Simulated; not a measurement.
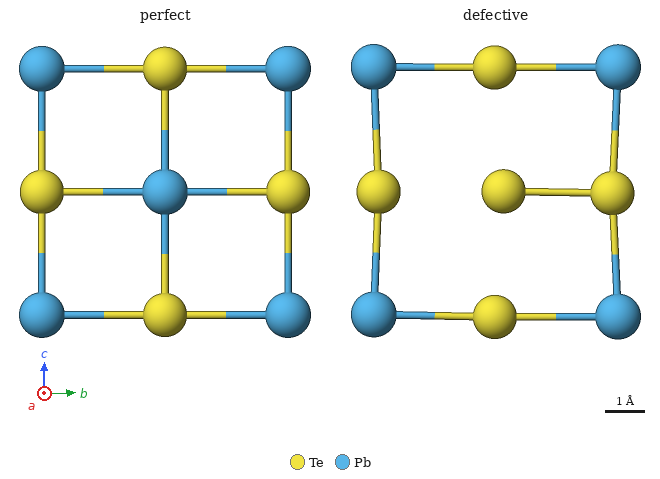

Left: perfect TePb. Right: the same region with one point defect, after relaxing the atoms in a supercell of 64 sites. The picture is a ball-and-stick view of the atoms within 6.0 Å of one point, in a slice 3.4 Å thick across the line of sight, seen along the a axis.

Computed with DFT, PBEsol, PAW, plane waves. Set-up: plane-wave cutoff 420 eV; k-point mesh 1 × 1 × 1; mesh shifted by (0.25, 0.25, 0.25); collinear spin. Fermi-Dirac smearing of 0.01 eV. The axes drawn are those of the host's conventional cell.

What kind of defect was made?

A lead atom is replaced by tellurium.

The charge state of the cell is 0.

What does the relaxation do around it?

In the host the Pb atom has 6 Te at 3.22 Å; the Te atom ends with 6 Te at 2.85 to 3.29 Å. Of the host's atoms, a lead atom moves furthest from its site, by 0.29 Å. The Te atom itself moves about 0.23 Å from where it was put, the exact value depending on how a shift of the host is counted. The cell's net moment is 2.00 μB.

Run time: the PBEsol relaxation behind this (64 atoms in its input) took 25 s of wall time on one NVIDIA GB200 GPU, with 8 threads of Arm Neoverse V2. The machine was shared, so the time is rough. The program was a development build.
